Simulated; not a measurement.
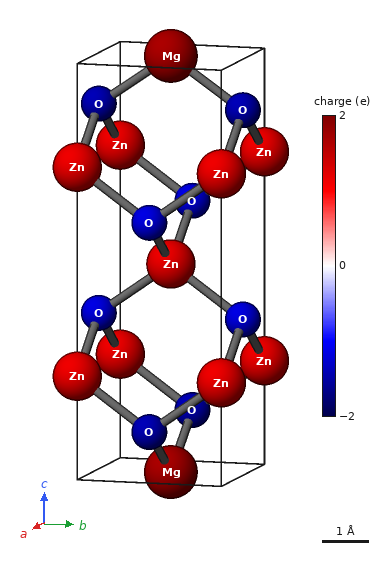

The crystal in a ball-and-stick representation, seen slightly off an axis. The wireframe shows the simulation cell. The atoms of this MgZn₃O₄ cell are coloured by their Bader charge.

Setup: DFT PBEsol, scalar-relativistic, plane waves, PAW; wavefunction cutoff 420 eV, an 8×8×4 k-point mesh, Gaussian smearing of 0.02 eV, no spin polarisation.

**What do the colours say about charge transfer?**

Most positive: Mg; most negative: O. Charges: about Mg +1.7 e; Zn +1.2 e; O -1.4 to -1.2 e.

Its origin is a structure type filled with these elements by a generator (whether the compound takes this form wasn't checked). Earlier steps of the study may have refined or changed the cell and positions. It was run through an electronic-structure code as a DFT input.

At this level of theory the cell isn't at rest (stretched, at -5 GPa), so its distances can differ from those at equilibrium, the more so the softer the solid.

Timing: the PBEsol single point behind this (8 atoms in its input) took 1.7 min of wall time on one thread of Intel Xeon 6975P-C (Granite Rapids), with a peak memory of 0.69 GiB. The host was shared, and the program was a development build.
